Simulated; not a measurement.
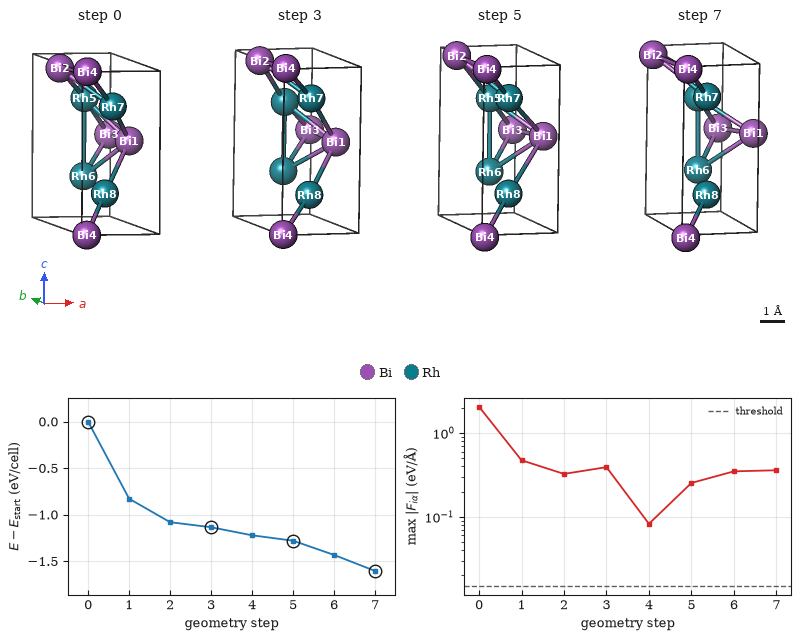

Frames of a relaxation of crystalline BiRh (built on the caesium chloride_221 type) (coarse preliminary run), marked on the history of the run. Style: ball-and-stick. Shown: the cell of the calculation, slightly off an axis.

Theory: DFT PBE, scalar-relativistic, plane waves, PAW.

The input:
```yaml
crystal:
  lattice:
    - [-0.0084296574, -3.4285958294, 0.0431253014]
    - [-6.8599582481, -0.0168593148, 0.0486477458]
    - [0.0486477458, 0.0862506027, -6.9095223319]
  atoms:
    - { symbol: Bi, position: [0.9458517694, 0.5349685302, 0.5132570648] }
    - { symbol: Bi, position: [1.0179852211, 0.4844827329, -0.0311018762] }
    - { symbol: Bi, position: [0.969086679, -0.0154795283, 0.5039305356] }
    - { symbol: Bi, position: [0.075014595, 0.0195404062, -0.0018957985] }
    - { symbol: Rh, position: [0.4922977999, 0.7282454767, 0.7567344062] }
    - { symbol: Rh, position: [0.5093390477, 0.7694037177, 0.2741551956] }
    - { symbol: Rh, position: [0.5318881806, 0.22076003, 0.7604430981] }
    - { symbol: Rh, position: [0.4585367072, 0.2580786346, 0.2244773744] }
basis:
  ecutwfc: 420
kpoints:
  mp_grid: { grid: [8, 4, 4] }
hamiltonian:
  xc: pbe
scf:
  occupations: { method: gaussian, width: 0.1 }
output:
  forces: true
  stress: true
  eigenvalues: true
relax:
  adjacent_minimum: "off"
  f_tol: 0.015
  max_steps: 120
  cell: { stress_tol: 0.15 }
```

Command:
```bash
dft run input.yaml --threads 1 --pin off --max-ram 2560MiB --backend cpu --events-out ev --progress --plain --runs-dir out
```

### Describe the path.

The run was cut off at its time limit before it had confirmed the relaxation, so the last structure need not be the relaxed one. After 7 geometry steps the energy has fallen by 1.604 eV per cell of the calculation. Largest force component: 2.1 eV/Å at the start, 0.36 eV/Å at the end. The pressure goes from 5.47 to −0.56 GPa. Bi1 moves most relative to the cell: 0.84 Å along +a. By element the largest moves are Bi 0.84 Å, Rh 0.65 Å. The volume changes by +3.3 %, with a 3.429 → 3.432 Å (+0.1 %), b 6.860 → 6.996 Å (+2.0 %), c 6.910 → 7.111 Å (+2.9 %), α 90.8° → 89.3°, β 91.4° → 89.6°, γ 89.7° → 79.5°. Near-neighbour distances that change, for instance: Bi2–Rh5 2.794 → 4.320 Å, Bi1–Rh8 3.184 → 4.424 Å, Bi1–Rh7 3.136 → 4.100 Å, Bi2–Rh6 3.293 → 4.194 Å. Bonds break: Bi2–Rh5 (2.79 → 4.32 Å). The space group stays P1 (No. 1). From step 0 to 3: Bi and Rh atoms move most (0.37 Å), volume −0.8 %, energy −1.135 eV per cell of the calculation. From step 3 to 5: Bi atoms move most (0.38 Å), volume +2.3 %, energy −0.145 eV per cell of the calculation. From step 5 to 7: Bi atoms move most (0.40 Å), volume +1.8 %, energy −0.325 eV per cell of the calculation.

Run time: the PBE cell relaxation behind this (8 atoms in its input) was stopped at its time limit after 15 min of wall time on one thread of Intel Xeon Platinum 8259CL (Skylake/Cascade Lake), with a peak memory of 0.87 GiB. The host was shared, and the program was a development build.
